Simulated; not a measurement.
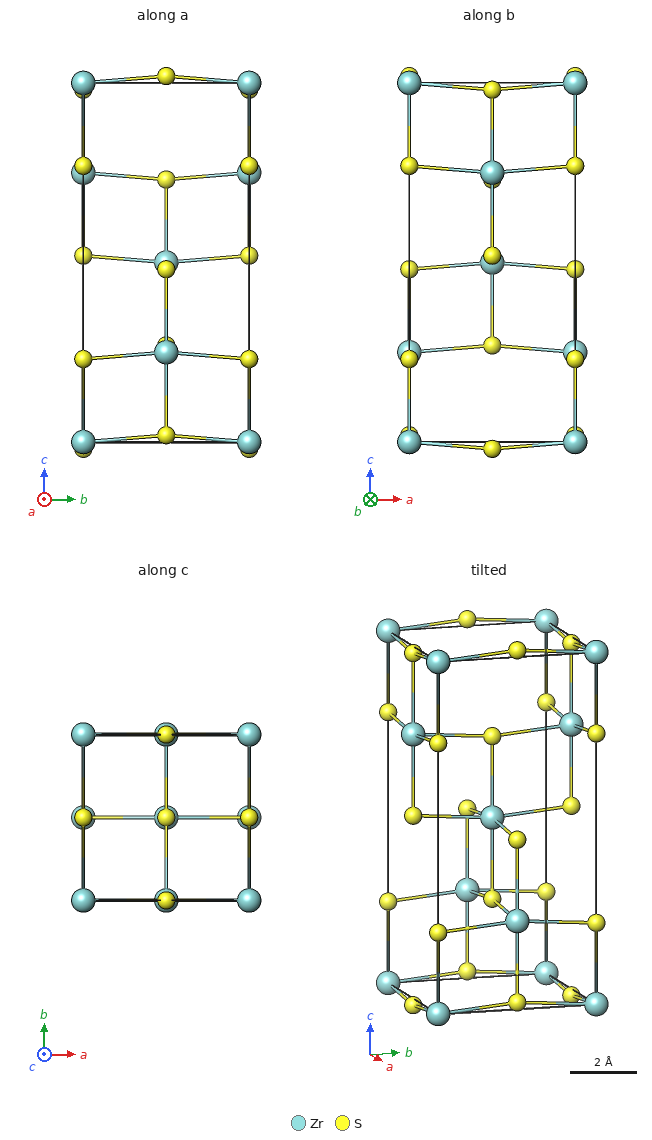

Ball-and-stick representation of a periodic structure, projected along the a axis, along the b axis, along the c axis and slightly off an axis. The conventional unit cell is outlined; an atom on or near a face, edge or corner is repeated at each equivalent position.

Lattice parameters: a = 5.0758 Å, b = 5.0758 Å, c = 10.9889 Å, α = 90.000°, β = 90.000°, γ = 90.000°.

Q: Set out the cell and atoms as a CIF in P1 with every atom of the cell, with free fractional coordinates to two decimals.

A:
```cif
data_structure
_symmetry_space_group_name_H-M 'P 1'
_symmetry_Int_Tables_number 1
_cell_length_a 5.0758
_cell_length_b 5.0758
_cell_length_c 10.9889
_cell_angle_alpha 90.000
_cell_angle_beta 90.000
_cell_angle_gamma 90.000
_cell_volume 283.11
loop_
_atom_site_label
_atom_site_type_symbol
_atom_site_fract_x
_atom_site_fract_y
_atom_site_fract_z
_atom_site_occupancy
Zr1 Zr 0.00 0.50 0.25 1
Zr2 Zr 0.00 0.00 0.00 1
S1 S 0.00 0.50 0.02 1
S2 S 0.50 0.50 0.27 1
S3 S 0.00 0.00 0.23 1
S4 S 0.00 0.50 0.48 1
Zr3 Zr 0.50 0.00 0.75 1
Zr4 Zr 0.50 0.50 0.50 1
S5 S 0.50 0.00 0.52 1
S6 S 0.00 0.00 0.77 1
S7 S 0.50 0.50 0.73 1
S8 S 0.50 0.00 0.98 1
```

It goes back to a structure type filled with these elements by a generator (whether the compound takes this form wasn't checked). Earlier steps of the study may have refined or changed the cell and positions. It was the input of a calculation with the program.

Time and hardware: the r2SCAN+rVV10 single point behind this (6 atoms in its input) took 61 s of wall time on 2 threads of Arm Neoverse N1, with a peak memory of 1.3 GiB. Launch command: `dft run input.yaml --threads 2 --pin off --max-ram 2211MiB --backend cpu --events-out ev --progress --plain --runs-dir out`. The host was shared, so the time is rough. The program was a development build.
